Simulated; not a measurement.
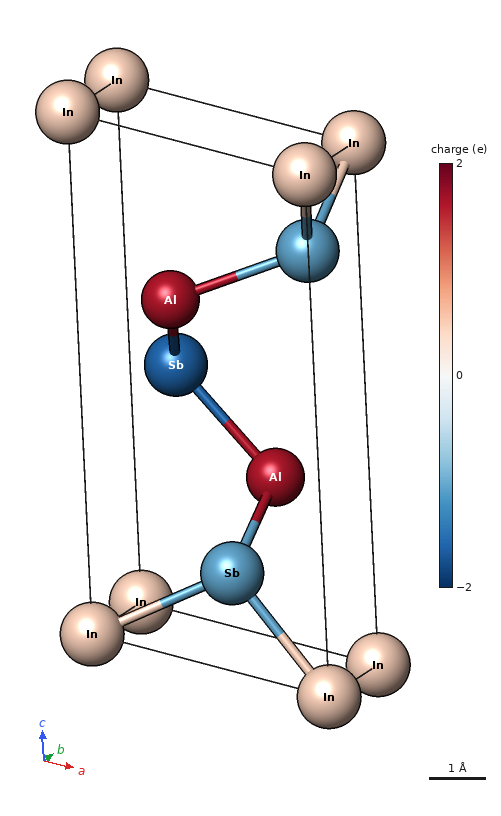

The figure gives a ball-and-stick picture of the atoms, viewed slightly off an axis. The lines enclose the cell (the run's own, in a reduced setting); boundary atoms appear with their images. The atoms of this Al2InSb3 cell are coloured by their Bader charge.

Electronic-structure method: DFT PBE, scalar-relativistic, plane waves, PAW. Parameters: a kinetic-energy cutoff of 420 eV, k-points about 0.16 Å⁻¹ apart, Gaussian smearing of 0.02 eV, no spin polarisation.

**Which element is the most positive, and which the most negative?**

Most positive: Al; most negative: Sb. Charges: about Al +1.6 e; In +0.5 e; Sb -1.6 to -1.0 e.

The structure was taken from a structure type filled with these elements by a generator (whether the compound takes this form wasn't checked). Earlier steps of the study, as a rule a relaxation of our own, may have changed the cell and positions, so they can lie some per cent off the listed ones. It was run through an electronic-structure code as a DFT input.

Timing: the PBE single point behind this (6 atoms in its input) needed 18 min of wall time on one thread of Intel Xeon at 2.5 GHz (Skylake/Cascade Lake), with a peak memory of 2.4 GiB. The host was shared with other jobs. The program was a development build.
